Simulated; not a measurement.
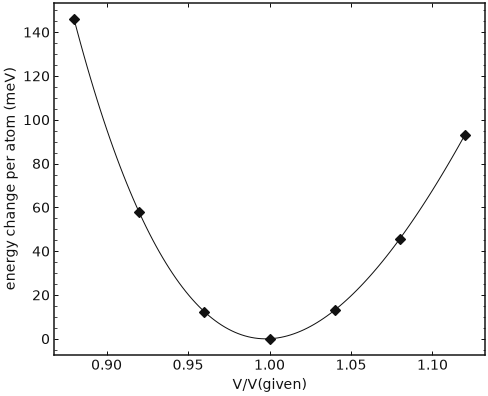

The picture above shows the energy change per atom against V/V(given) for Pd, space group P6_3/mmc (No. 194).

Starting cell:
```cif
data_structure
_symmetry_space_group_name_H-M 'P 1'
_symmetry_Int_Tables_number 1
_cell_length_a 2.7837
_cell_length_b 2.7837
_cell_length_c 9.1748
_cell_angle_alpha 90.000
_cell_angle_beta 90.000
_cell_angle_gamma 120.000
_cell_volume 61.57
loop_
_atom_site_label
_atom_site_type_symbol
_atom_site_fract_x
_atom_site_fract_y
_atom_site_fract_z
_atom_site_occupancy
Pd1 Pd 0.00000 0.00000 0.00000 1
Pd2 Pd 0.00000 0.00000 0.50000 1
Pd3 Pd 0.33333 0.66667 0.25000 1
Pd4 Pd 0.66667 0.33333 0.75000 1
```

Computed with an electronic-structure code: plane-wave DFT, scalar-relativistic PAW made under PBE with cores redone for the functional, no dispersion; the given relaxed cell is scaled uniformly, energy at zero smearing counts from the unscaled cell, pressure at the given Fermi-Dirac smearing is positive in compression. Level: PBE, no spin polarisation.

- wave cutoff: 420 eV
- smearing width: 0.1 eV
- k mesh: 17×17×5

V(given) is 15.39 Å³/atom.

From this curve and the settings, what does the calculation give for the pressure at the same points?

The pressure falls from 29.94 GPa at V/V(given) 0.88 to −13.68 GPa at 1.12, and changes sign near 1.00.

```tsv
V/V(given)	pressure (GPa)
0.88	29.94
0.92	17.28
0.96	7.50
1.00	-0.05
1.04	-5.86
1.08	-10.31
1.12	-13.68
```

Time and hardware: 7 timed runs behind this (PBE equation of state; inputs of 4 atoms) needed 12 to 14 s of wall time each (median 13 s), on one thread (processor not recorded). The program was a development build.
